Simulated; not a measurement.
```yaml
crystal:
  lattice:
    - [4.30942, 0.00000, 0.00000]
    - [0.00000, 4.30942, 0.00000]
    - [0.00000, 0.00000, 4.30942]
  atoms:
    - { symbol: Al, position: [0.00000, 0.00000, 0.00000] }
    - { symbol: N, position: [0.50000, 0.50000, 0.50000] }
    - { symbol: Sc, position: [0.50000, 0.50000, 0.00000] }
    - { symbol: Sc, position: [0.00000, 0.50000, 0.50000] }
    - { symbol: Sc, position: [0.50000, 0.00000, 0.50000] }
```

Space group Pm-3m; built by placing these elements on a known structure type; computed pressure about 9 GPa in this cell; computed without spin polarisation.

These are results of DFT, PAW plane waves, PBE, not measurements.

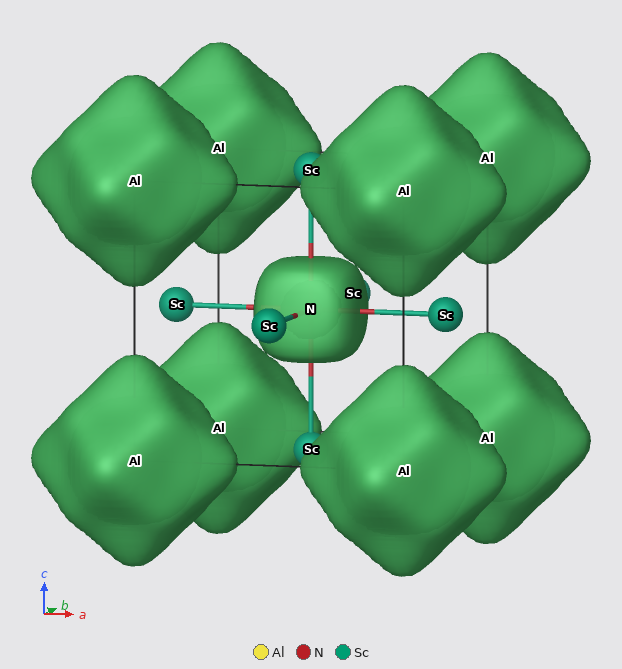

Sc$_{3}$AlN. Isosurface of the ELF at 0.7 (green), seen slightly off an axis. Core shells and regions of very low density are left out. Sticks mark near contacts.

Core electrons are frozen (PAW), and the valence fields are smoothed inside the atomic spheres.

Q: Identify the bonds, lone pairs and shells in this picture.

A: At this value the surface marks out one region wrapped around Al (its valence shell) and one region wrapped around N (its valence shell), counted in one cell of 5 atoms. Regions shared between cells count once.

Values along the shortest contacts:
Sc–N (2.15 Å): the ELF peaks at about 0.80 in the valence shell of N, 0.6 Å from its nucleus, and is about 0.15 at the midpoint (no shared electron pair shows on this line). Sc–Al (3.05 Å): the ELF peaks at about 0.70 in the valence shell of Al, 1.1 Å from its nucleus, and is about 0.50 at the midpoint.

Run time: the run behind this (5 atoms in its input) needed 31 s on 2 threads (processor not recorded). The command was `dft run input.yaml --threads 2 --pin off --max-ram 2560MiB --backend cpu --events-out ev --progress --plain --runs-dir out`. The program was a development build.
